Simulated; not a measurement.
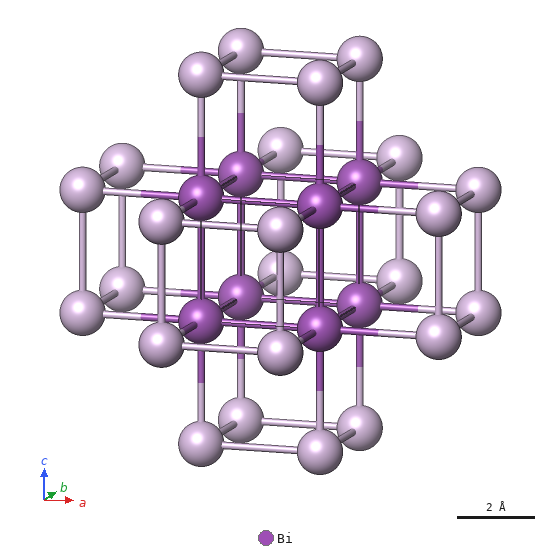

The image is a ball-and-stick drawing of a crystal, viewed slightly off an axis. The outline marks the unit cell. Bonds that leave the box are completed with the atoms at their other ends, in fainter colours.

Bi, a = 3.272 Å, b = 3.272 Å, c = 3.283 Å, α = 90.00°, β = 90.00°, γ = 90.00°. Strictly the space group is P4/mmm (No. 123, within 0.01 Å). It is a distorted form of a primitive cubic structure, space group Pm-3m (No. 221) within 0.25 Å: simple cubic (α-Po type). The model was built from a structure type filled with this element by a generator (whether the element takes this form wasn't checked). Earlier steps of the study may have refined or changed the cell and positions. It was run through an electronic-structure code as a DFT input.

This one geometry was computed with an electronic-structure code (DFT, plane waves, PAW) at three levels of theory: r2SCAN, LDA and PBE.

Which level gives the highest pressure at this volume, and what does that say about its equilibrium volume?

Answer. Highest: PBE (0.0 GPa), which points to the largest equilibrium volume. Lowest, with the smallest volume: LDA (-3.5 GPa). Levels within 0.5 GPa of each other can't be told apart.

How does the band gap change with the level of theory?

Answer. All levels give a metal.

Collect the results in a table.

Answer.
| level | cutoff (eV) | k-mesh of the run's cell | gap (eV) | pressure (GPa) |
| --- | --- | --- | --- | --- |
| r2SCAN | 500 | 18×18×16 | metal | -1.0 |
| LDA | 420 | 18×18×16 | metal | -3.5 |
| PBE | 420 | 18×18×16 | metal | 0.0 |

Gaps are taken on the k-mesh, the band path or extra points of each run.

Wall times: PBE single point, 9.3 s; LDA single point, 9.7 s; r2SCAN single point, 17 s. They ran on 4 threads of Arm Neoverse V1. Launch command: `dft run input.yaml --threads 4 --pin off --max-ram 8192MiB --backend cpu --events-out ev --progress --plain --runs-dir out`. Each time covers all that its run computed. The hosts were shared, and the program was a development build.
